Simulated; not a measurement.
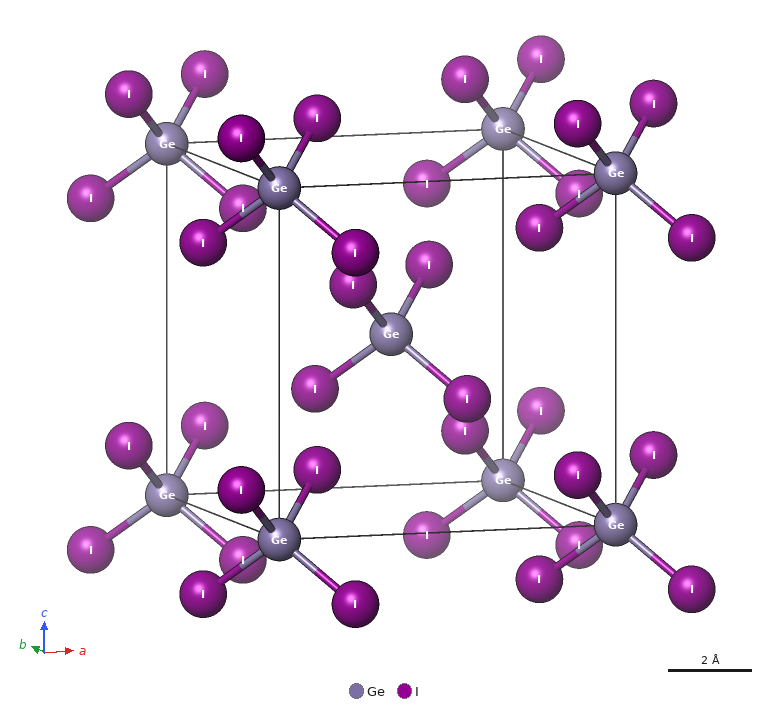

View slightly off an axis, drawn as a ball-and-stick model. The conventional unit cell is outlined; an atom on or near a face, edge or corner is repeated at each equivalent position. Finite groups of bonded atoms are drawn whole. Cell: a = 8.65 Å, b = 8.65 Å, c = 8.65 Å, α = 90.00°, β = 90.00°, γ = 90.00°.

Its origin is a structure type filled with these elements by a generator (whether the compound takes this form wasn't checked). Earlier steps of the study may have refined or changed the cell and positions. It was the input of a calculation with the program.

Explain the picture.

Formula: GeI4. It is body-centred cubic, space group I-43m (No. 217). It has 10 atoms to the cell (2 Ge, 8 I). Ge is linked to four I in a tetrahedral arrangement at about 2.5 Å. Each I atom has one Ge at about 2.5 Å around it. The bonds build separate GeI4 groups.

Run with an electronic-structure code, DFT PBE, scalar-relativistic, plane waves, PAW and these settings: plane waves up to 420 eV, k-points about 0.17 Å⁻¹ apart, Gaussian smearing of 0.02 eV, no spin polarisation.

Is it conducting or gapped at this level?

A semiconductor at this level, with a gap of 1.68 eV, direct.

What does a Bader analysis give?

Ge +0.89 e; I -0.22 e.

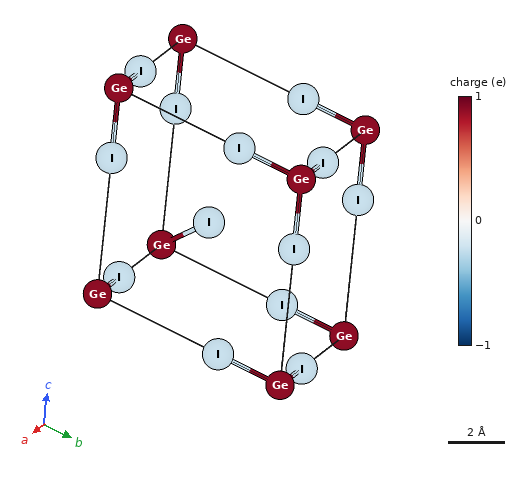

The atoms coloured by those charges. The run's cell of 5 atoms is drawn, so axes and origin can differ from the first picture.

Can this geometry be taken as optimised?

Yes. All forces vanish to within 0.01 eV/Å. The pressure is 0.0 GPa, close to zero.

Run time: the PBE single point behind this (5 atoms in its input) took 3.1 min (wall time) on one thread of Arm Neoverse V2, with a peak memory of 1 GiB. The command was `dft run input.yaml --threads 1 --pin off --max-ram 3072MiB --backend cpu --events-out ev --progress --plain --runs-dir out`. The host was shared with other jobs. The program was a development build.
